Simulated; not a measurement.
**LuAs: band-structure calculation**

System: LuAs (2 atoms in the cell).
Method: DFT PBE, scalar-relativistic, plane waves, PAW, no spin polarisation.

The structure was built on a prototype by a generator; it need not be a known phase. Figures and captions count atoms from 1; the log counts them from 0 in places.

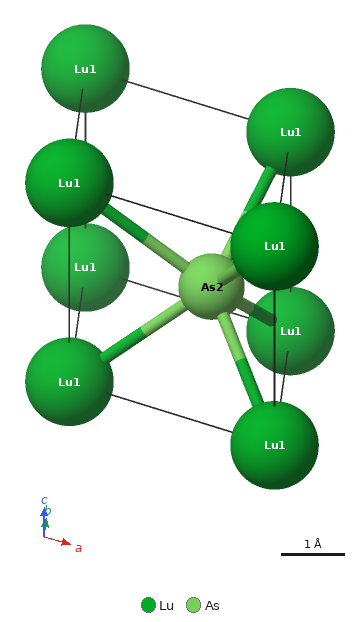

*The structure (ball-and-stick view of the cell of the calculation, seen at an oblique angle; atoms are numbered from 1 in the order of the input). An atom can appear more than once, as a periodic image.*

Near neighbours in the periodic cell (some may lie outside the picture): Lu has 6 As at 2.89 Å; As has 6 Lu at 2.89 Å.

## The input
```yaml
crystal:
  lattice:
    - [3.9356564065, 0.0, 0.0]
    - [-1.9678282033, 3.4083784286, 0.0]
    - [0.0, 0.0, 3.5853138825]
  atoms:
    - { symbol: Lu, position: [0.0, 0.0, 0.0] }
    - { symbol: As, position: [0.6666666667, 0.3333333333, 0.5] }
basis:
  ecutwfc: 420
  ecutrho_ratio: 4
kpoints:
  mp_grid: { grid: [10, 10, 10] }
  band_path:
    path:
      - [[0.0, 0.0, 0.0], [0.5, 0.0, 0.0], [0.33333333, 0.33333333, 0.0], [0.0, 0.0, 0.0], [0.0, 0.0, 0.5], [0.5, 0.0, 0.5], [0.33333333, 0.33333333, 0.5], [0.0, 0.0, 0.5]]
      - [[0.5, 0.0, 0.5], [0.5, 0.0, 0.0]]
      - [[0.33333333, 0.33333333, 0.5], [0.33333333, 0.33333333, 0.0]]
    npoints: 14
hamiltonian:
  xc: pbe
scf:
  occupations: { method: gaussian, width: 0.05 }
  n_extra_bands: 12
output:
  forces: true
  stress: true
  eigenvalues: true
  populations: true
  hubbard: { sites: [{ species: Lu, l: f }] }
  dos: { projected: true, de: 0.02, nscf_kmesh: { grid: [15, 15, 15] } }
  bader: true
  write_density: true
  write_potential: true
  elf: true
  volumetric_format: npy
```

Machine: 2 threads of Arm Neoverse V2, 24 GiB of memory available, shared host.

Launched with:
```bash
dft run input.yaml --threads 2 --pin off --max-ram 2662MiB --backend cpu --events-out ev --progress --plain --runs-dir out
```

## Log
```
Lu: projections on atomic orbitals take those of the free atom [Kr 4d10] 4f14 5s2 5p6 5d1 6s2, of charge +0.00 (hamiltonian.pseudopotentials.projection_atoms); the dataset's partial waves leave at most 5.1e-5 of an orbital's norm unspanned inside its sphere
scf.n_extra_bands = 12 over 20 filled bands (N_el = 40.0): the run solves 32 bands
Engine: dft, aarch64-unknown-linux-gnu
Pseudopotentials: kind: paw
Pseudopotential: Lu, paw, valence charge 25, recommended cutoff 420 eV (normal), Lu.paw
Pseudopotential: As, paw, valence charge 15, recommended cutoff 420 eV (normal), As.paw
Functional definition: PBE
  parameter kappa = 0.804
  parameter beta = 0.06672455060314922
  exchange = pbe_x(kappa = kappa, mu = beta*pi^2/3)
  correlation = pbe_c(beta = beta)
Crystal: 2 atoms, lattice volume = 48.094 Å³
Basis set: ecut = 420 eV, 947 PW (Γ), exchange–correlation on 54×54×48 points (8 copies of the dense FFT grid, shifted against one another)
Bands: 32, of which v1, the nominal top of the filled ones, is band 20 counted from 1 (19 counted from 0)
Symmetry: 12 space group operations
Space group: P-6m2 (ITA 187), of the structure as read, at distance tolerance 3.6e-5 Å
k-points: 84 of 1000 (time reversal used)
Non-local potential: Lu, projectors of the file, l = 0: 3, l = 1: 2, l = 2: 2, l = 3: 3
Non-local potential: As, projectors of the file, l = 0: 2, l = 1: 2, l = 2: 3, l = 3: 1
PAW form: soft (Blöchl's): semilocal exchange-correlation on the pseudo side does not see the compensation charge
PAW one-centre angular grid: Lu, 590 points (default); XC on 64 Gauss nodes
PAW one-centre angular grid: As, 590 points (default); XC on 64 Gauss nodes
Initial density: superposition of atomic densities (neutral atoms: chi_scale 0, normalization atom), corrected by the library's trained network
Initial wavefunctions: pseudopotential atomic-orbital guess
Functional: x = pbe(κ = 0.804, μ = 0.2195149727645171), c = pbe(β = 0.06672455060314922)
SCF iter   1: F=—  HF=-19590.815756 eV  |F-HF|=—  |Δ(HF+E_count)|=         —  Δρ=3.42e-3  dr2=5.86e-3  ethr=1.77e-3  ⟨swp⟩=6.1  Hψ=13628  notcnv=0  defer=130
preconditioner: auto → Resta (q_TF=auto, 2.646 Å⁻¹)  ε∞=3.6  [insulator: Δε(μ)=0.089 eV  Ē_g=17.540 eV  σ=0.050 eV  W_gap=0.58  n_scr=20 (ndim 8)  ℏωp=28.3 eV  f_vac=0.023  D(μ)=0.22/eV (n_scr^D=0)  ε∞_Penn≈3.6]
SCF iter   2: F=—  HF=-19590.811829 eV  |F-HF|=—  |Δ(HF+E_count)|=   3.93e-3  Δρ=1.95e-3  dr2=1.75e-3  ethr=1.46e-5  ⟨swp⟩=2.6  Hψ=6025  notcnv=0  defer=301
preconditioner: auto → Kerker (q_TF=auto, 2.646 Å⁻¹)  [metal: Δε(μ)=0.065 eV  Ē_g=17.517 eV  σ=0.050 eV  W_gap=0.47  n_scr=20 (ndim 8)  ℏωp=28.3 eV  f_vac=0.026  D(μ)=0.21/eV (n_scr^D=0)]
SCF iter   3: F=—  HF=-19590.811746 eV  |F-HF|=—  |Δ(HF+E_count)|=   8.24e-5  Δρ=1.42e-3  dr2=8.52e-4  ethr=4.38e-6  ⟨swp⟩=2.7  Hψ=4299  notcnv=0  defer=301
SCF iter   4: F=—  HF=-19590.811656 eV  |F-HF|=—  |Δ(HF+E_count)|=   9.01e-5  Δρ=4.78e-4  dr2=1.16e-4  ethr=2.13e-6  ⟨swp⟩=2.2  Hψ=3502  notcnv=0  defer=301
SCF iter   5: F=—  HF=-19590.811684 eV  |F-HF|=—  |Δ(HF+E_count)|=   2.74e-5  Δρ=2.21e-4  dr2=2.31e-5  ethr=2.90e-7  ⟨swp⟩=2.0  Hψ=3620  notcnv=0  defer=301
SCF iter   6: F=—  HF=-19590.811690 eV  |F-HF|=—  |Δ(HF+E_count)|=   6.01e-6  Δρ=6.20e-5  dr2=1.73e-6  ethr=5.77e-8  ⟨swp⟩=2.2  Hψ=3800  notcnv=0  defer=301
SCF iter   7: F=—  HF=-19590.811690 eV  |F-HF|=—  |Δ(HF+E_count)|=   1.33e-7  Δρ=2.20e-5  dr2=2.70e-7  ethr=4.33e-9  ⟨swp⟩=3.1  Hψ=4802  notcnv=0  defer=301
SCF iter   8: F=-19590.811690 eV  HF=-19590.811690 eV  |F-HF|=1.75e-8  |Δ(HF+E_count)|=   2.98e-8  Δρ=1.02e-5  dr2=7.86e-8  ethr=2.50e-10  ⟨swp⟩=17.6  Hψ=30939  notcnv=0
SCF 1 converged in 8 iterations: F = -19590.811690 eV  dr2 = 7.86e-8
  Residual-converged pass: ⟨swp⟩=1.0  Hψ=3028  notcnv=0  max |occ|·‖R‖ = 7.0e-9 eV (tolerance 1.0e-8 eV)  dr2=7.86e-8  dr2_onsite=1.22e-8  max |Δocc| = 8.0e-14
  greatest PAW one-centre occupation: 0.999 electrons in one spin orbital (limit 2), on the As atom at site 1 (counted from 0), in its partial waves of l = 2
```

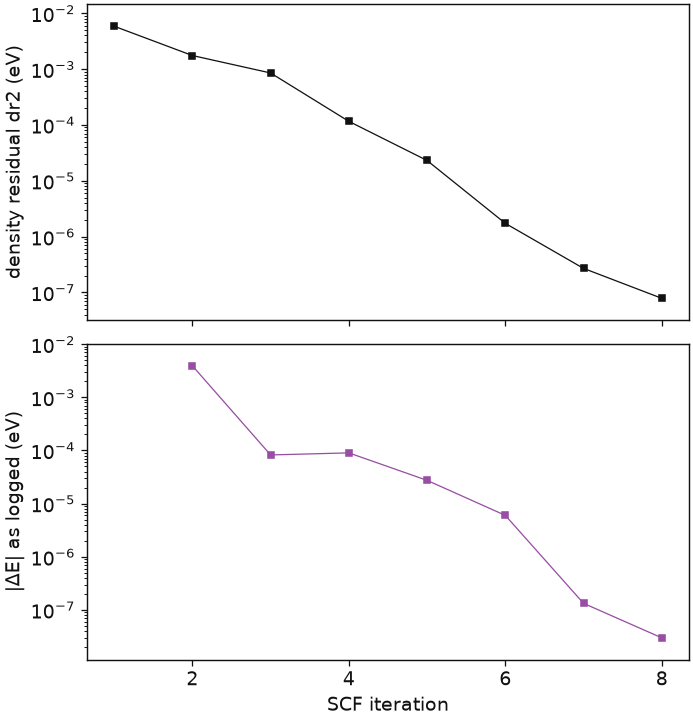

*Convergence of the self-consistent field: density residual dr2 and size of the energy change against the SCF iteration.*

The residual falls at every step.

```
NSCF: frozen V_eff on 129 k-points
NSCF: frozen V_eff on 216 k-points
SCF converged after 8 iterations
Free energy (F): -19590.811690 eV
Harris-Foulkes:  -19590.811690 eV  (|F-HF|=1.75e-8)
Internal energy: -19590.811424 eV  (E = F + TS)
E sigma→0 (E₀):  -19590.811557 eV
Entropy (-TS):   -0.000266 eV (-0.133 meV/atom)
Fermi energy:    12.932584 eV
--- Per-component energies (eV) ---
  E_band       = -209.931169
  E_kinetic    = 522.904215
  E_local      = -8444.178478  (includes V_loc(G=0)·N_el)
  E_nonlocal   = -94.734560
  E_hartree    = 3779.972454
  E_xc         = -298.605641
  E_vxc        = -339.194225  (∫ρ·V_xc dr)
  E_paw        = -9209.104830  (= ΣΔE_a)
  E_vpaw       = 585.322327  (= ΣTr[D̂ρ^β])
  E_aug_tail   = 0.000039  (compensation charges beyond the density's cutoff)
  E_ewald      = -5847.064622
  E_smearing   = -0.000266  (= −TS)
  E_closure    = 0.000000  (closes the sum)
  Σ components = -19590.811690   (vs F -19590.811690, Δ=0.00e0)
--- Forces (eV/Å), atoms counted from 1 ---
  atom   1  Lu    -0.00000000     0.00000000     0.00000000
  atom   2  As    -0.00000000     0.00000000     0.00000000
  max |Σ_I F_I| component: 5.32e-17 eV/Å
--- Stress (GPa, compression-positive) ---
        0.010019       0.000000       0.000000
        0.000000       0.010019       0.000000
        0.000000       0.000000      -0.007031
  P = ⅓ Tr σ = 0.0043 GPa (0.043 kbar)
--- Band table (eV; the first three rows and the last of 84) ---
  k-point 0: bands = ["-43.4375", "-21.6388", "-21.6388", "-21.6369", "-21.6197", "-21.6197", "-14.1320", "-14.1320", "-13.9579", "1.3772", "7.7619", "7.8025", "7.8199", "7.8199", "7.8244", "7.8244", "7.8306", "11.6902", "11.6902", "12.7155", "13.4008", "15.1290", "17.0894", "17.0894", "17.7207", "17.7207", "20.8480", "21.9762", "21.9762", "26.8499", "26.8499", "27.0969"]
  k-point 1: bands = ["-43.4370", "-21.6390", "-21.6390", "-21.6364", "-21.6196", "-21.6196", "-14.1301", "-14.1301", "-13.9782", "1.4887", "7.7611", "7.8025", "7.8166", "7.8166", "7.8257", "7.8274", "7.8274", "11.7088", "11.7655", "11.7655", "13.9430", "15.6473", "16.3027", "16.3027", "18.4259", "18.4259", "21.3279", "21.7847", "21.7847", "26.0776", "27.3174", "27.3174"]
  k-point 2: bands = ["-43.4355", "-21.6396", "-21.6396", "-21.6350", "-21.6194", "-21.6194", "-14.1251", "-14.1251", "-14.0309", "1.8048", "7.7557", "7.8026", "7.8075", "7.8075", "7.8146", "7.8362", "7.8362", "10.2644", "11.9707", "11.9707", "14.7360", "15.4522", "15.4522", "16.5183", "18.5960", "18.5960", "22.0524", "22.0524", "22.6099", "24.4540", "27.8926", "28.2353"]
  k-point 83: bands = ["-43.4282", "-21.6424", "-21.6402", "-21.6304", "-21.6189", "-21.6177", "-14.1979", "-14.1721", "-14.1298", "3.2321", "7.7683", "7.7898", "7.8179", "7.8263", "7.8484", "7.8530", "7.8559", "9.4219", "9.4760", "11.2206", "13.9076", "15.8265", "17.5096", "18.3447", "19.0764", "19.4808", "20.6035", "21.6352", "22.9922", "27.3739", "28.1498", "28.6038"]
--- Löwdin populations: 2 sites ---
  site symbol       q [e]
     0     Lu     24.4843
     1     As     15.4603
  spilling = 0.001384 (of n_electrons = 40.000000)
--- Bader charges: 2 sites ---
  site symbol  charge [e]  shift [e]
     0     Lu      1.6292     0.0000
     1     As     -1.6292     0.0000
  estimated error of the sums over rays = 4.9e-4 e
--- Occupation matrices: 1 shell (Löwdin-built; ε = 2.00e-2, provisional) ---
  Lu0 f_4F: site group D3h (-6m2)
  Lu0 f_4F -      Tr n = 6.9966  λ = 0.999 1.000 1.000 1.000 1.000 1.000 1.000  [7× z3 0.14 E''(0.29)]
  Tr n, λ and their labels are of the run-group-symmetrised matrices; stabiliser: 24 of 24 elements of G0×{1,Θ} (closed), max defect 5.4e-15 at τ = 4.2e-3
```

## File populations.tsv
```
# site	symbol	l	j	q
# orbitals = lowdin
# n_electrons = 40.000000
# spilling = 0.001384
# projection_atom_Lu: [Kr 4d10] 4f14 5s2 5p6 5d1 6s2
0	Lu	0_5S	-	1.985724
0	Lu	0_6S	-	0.497763
0	Lu	1_5P	-	5.987181
0	Lu	2_5D	-	2.020466
0	Lu	3_4F	-	13.993176
1	As	0_4S	-	1.535900
1	As	1_4P	-	3.927551
1	As	2_3D	-	9.996893
```

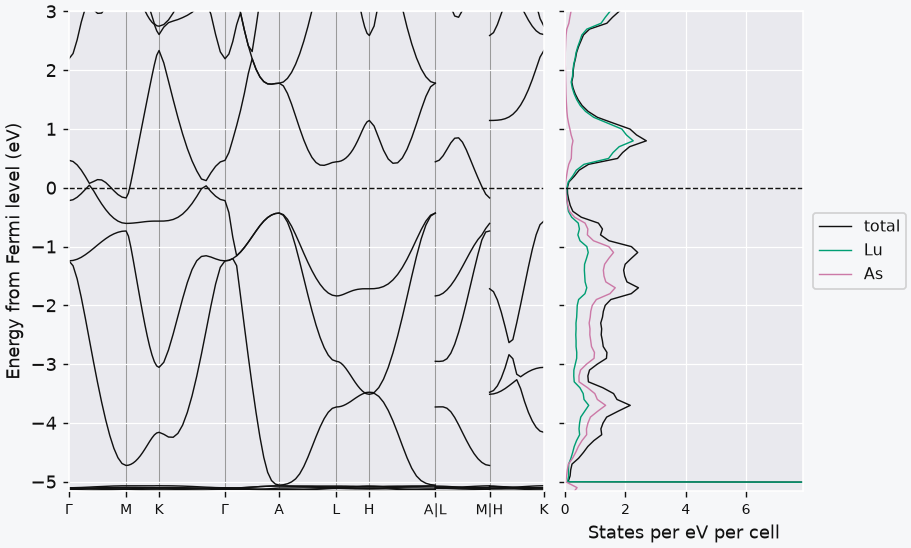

*Band structure along Γ–M–K–Γ–A–L–H–A|L–M|H–K and density of states (projected on Löwdin-orthogonalised atomic shells), with energies from the Fermi level.*

Bands cross the Fermi level: a metal at this level of theory.

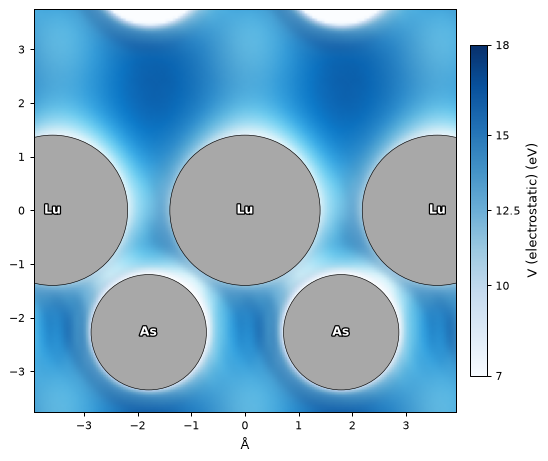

*Electrostatic potential energy of an electron on the (110) plane of the conventional cell. Grey discs, where drawn, cover atomic cores.*

The section cuts through Lu and As sites. Outside the cores the potential energy rises away from the atoms and is highest about 2.3 Å from the nearest atoms; outside the discs it spans about 10 eV, and its zero is arbitrary. The plotted fields are those of the smooth pseudo-waves, so they aren't physical inside the PAW spheres.

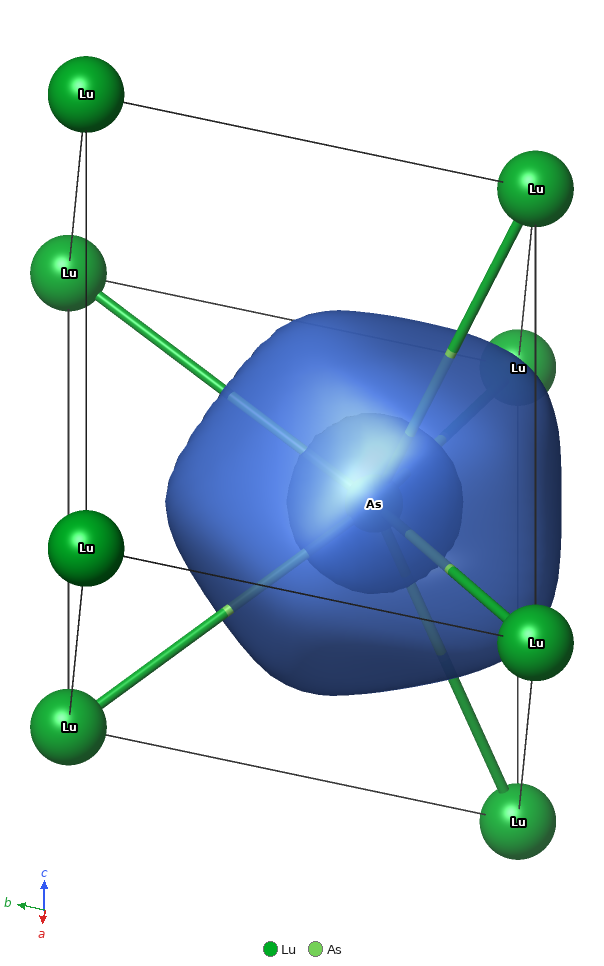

*Isosurface of the electron localisation function at 0.55 (blue), seen at an oblique angle. Only the valence region is drawn (cores and ρ < 0.01 e/Å³ removed). Sticks mark near contacts. The outline is the cell set on symmetry axes.*

Profiles from the grid: Lu–As (2.89 Å): the ELF is about 0.40 at the midpoint; no shared pair; the contact is polar.

## Results in brief

| quantity | value |
| --- | --- |
| outcome | converged |
| space group (tolerance 0.01 Å) | P-6m2 (187) |
| electrons treated | 40 |
| free energy | −19590.8117 eV |
| Fermi energy | 12.933 eV |
| gap on the k-point mesh | none (metallic) |
| pressure | 0.00 GPa |
| largest force (length of the vector) | under 0.001 eV/Å |
| wall time | 25 s (CPU time 50 s) |
| peak memory | 0.46 GiB |
